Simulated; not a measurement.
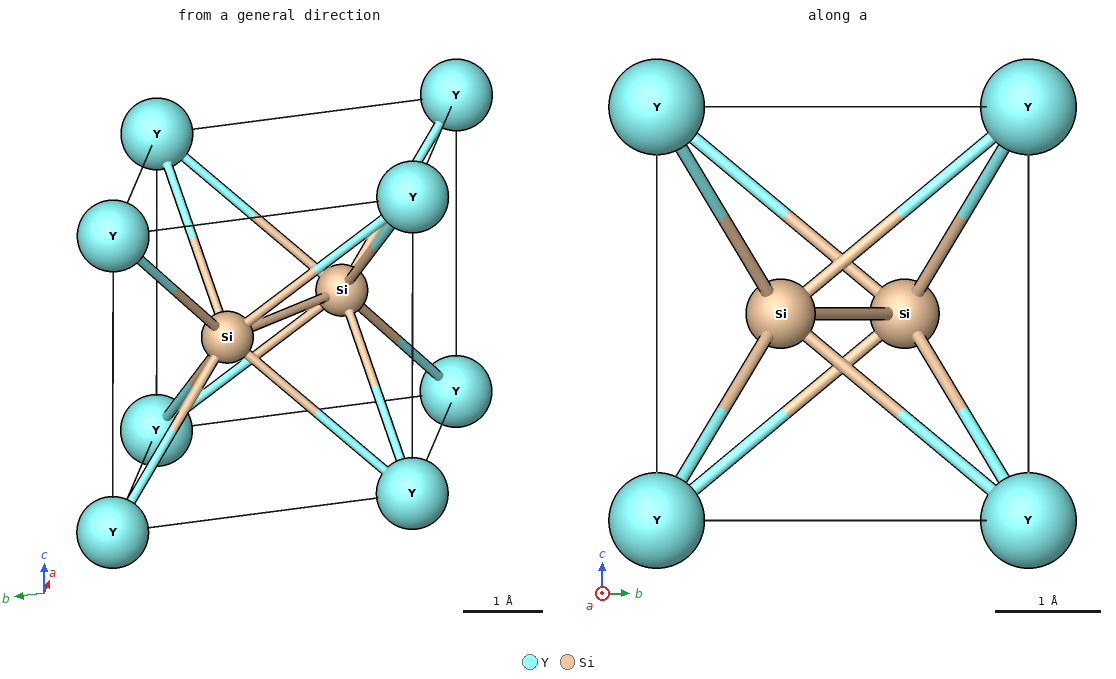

Ball-and-stick representation of a periodic structure, projected from a general direction and along the a axis. The frame is the unit cell; atoms at its boundary are shown with their periodic copies.

Lattice parameters: a = 4.11 Å, b = 4.11 Å, c = 3.96 Å, α = 90.29°, β = 89.43°, γ = 120.00°.

**What ratio of elements does the structure have?**

YSi$_{2}$. The cell holds 1 Y, 2 Si, counting shared atoms by their share.

**In how many dimensions do the bonds extend?**

The bonds build a three-dimensional framework.

**Name the symmetric structure of which this is a distorted version.**

Strictly the space group is C2/m (No. 12, within 0.01 Å). It is a distorted form of a primitive hexagonal structure, space group P6/mmm (No. 191) within 0.25 Å: AlB₂ type.

The structure comes from a structure type known for this compound. The cell was then strained or its atoms displaced on purpose. A calculation with the program used it as input.

The PBE single point behind this (3 atoms in its input) took 4.9 s of wall time on 2 threads of Arm Neoverse V1, with a peak memory of 0.43 GiB. The host was shared, and the program was a development build.
